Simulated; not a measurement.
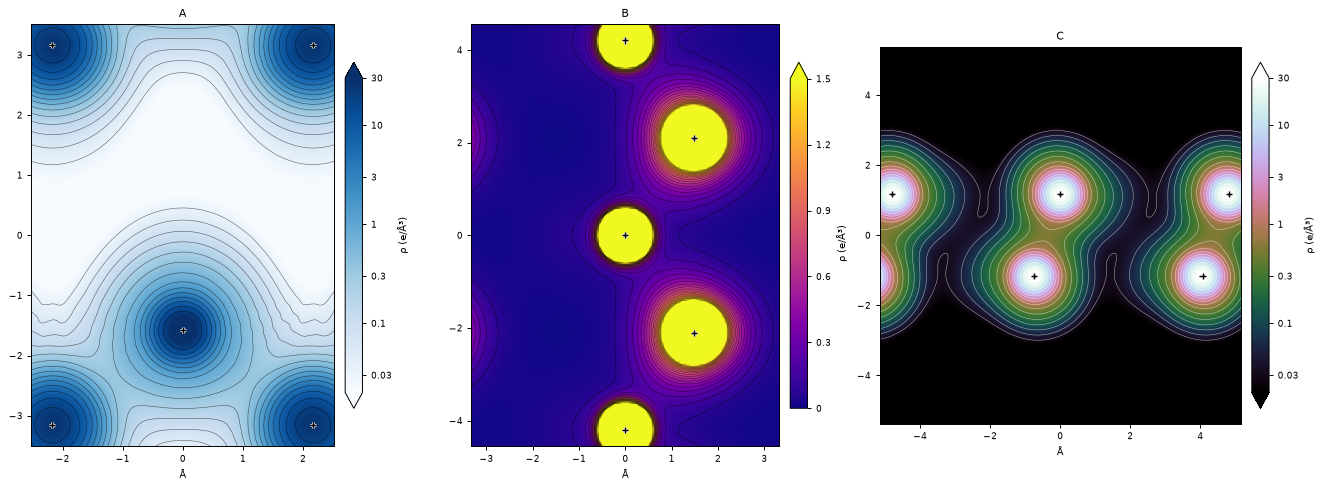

The valence pseudo-density of 3 systems, each on a plane through atoms (crosses mark nuclei in the plane).

These are results of an electronic-structure code, DFT, r2SCAN, plane waves, PAW, not measurements.

System 1: CdSe, the (010) plane of the conventional cell. Space group I-4m2; started from the zincblende prototype, which need not be the ambient phase; changed on purpose from its base cell (uniaxial z strain +3.0%).

```xyz
4
Lattice="3.0678 3.0678 0.0000 -3.0678 3.0678 0.0000 0.0000 0.0000 6.3196" Properties=species:S:1:pos:R:3 pbc="T T T"
Cd    0.0000    0.0000    0.0000
Cd    0.0000    3.0678    3.1598
Se    1.5339    1.5339    1.5799
Se   -1.5339    1.5339    4.7397
```

System 2: As (slab), the (010) plane of the calculation cell, a cut from vacuum to vacuum. Started from the puckered monolayer prototype, which need not be the ambient phase; changed on purpose from its base cell (uniaxial y strain +3.0%).

```yaml
crystal:
  lattice:
    - [4.80734, 0.00000, 0.00000]
    - [0.00000, 3.74292, 0.00000]
    - [0.00000, 0.00000, 28.27037]
  atoms:
    - { symbol: As, position: [0.07766, 0.00000, 0.37758] }
    - { symbol: As, position: [0.42234, 0.50000, 0.37758] }
    - { symbol: As, position: [0.57766, 0.50000, 0.29450] }
    - { symbol: As, position: [0.92234, 0.00000, 0.29450] }
```

System 3: MgSe, the (101) plane of the conventional cell. Space group F-43m; started from the zincblende prototype, which need not be the ambient phase.

> Match each panel to its system.

Panel A is system 1, CdSe: the plane holds Cd and Se. Cd–Se (2.68 Å): the density is about 0.35 e/Å³ at the midpoint. Panel B is system 3, MgSe: the plane holds Mg and Se. Mg–Se (2.58 Å): ρ is about 0.35 e/Å³ halfway. Panel C is system 2, As: the plane holds As. As–As (2.46 Å): ρ at the midpoint is about 0.56 e/Å³.

Timing: 3 timed runs behind this (r2SCAN single point; inputs of 2 to 4 atoms) took 2.9 to 26 s of wall time each, on 2 threads of AMD EPYC 7R13 (Zen 3). Launch command: `dft run input.yaml --threads 2 --pin off --max-ram 29491MiB --backend cpu --events-out ev --progress --plain --runs-dir out`. The hosts were shared, so the times are rough. The program was a development build.
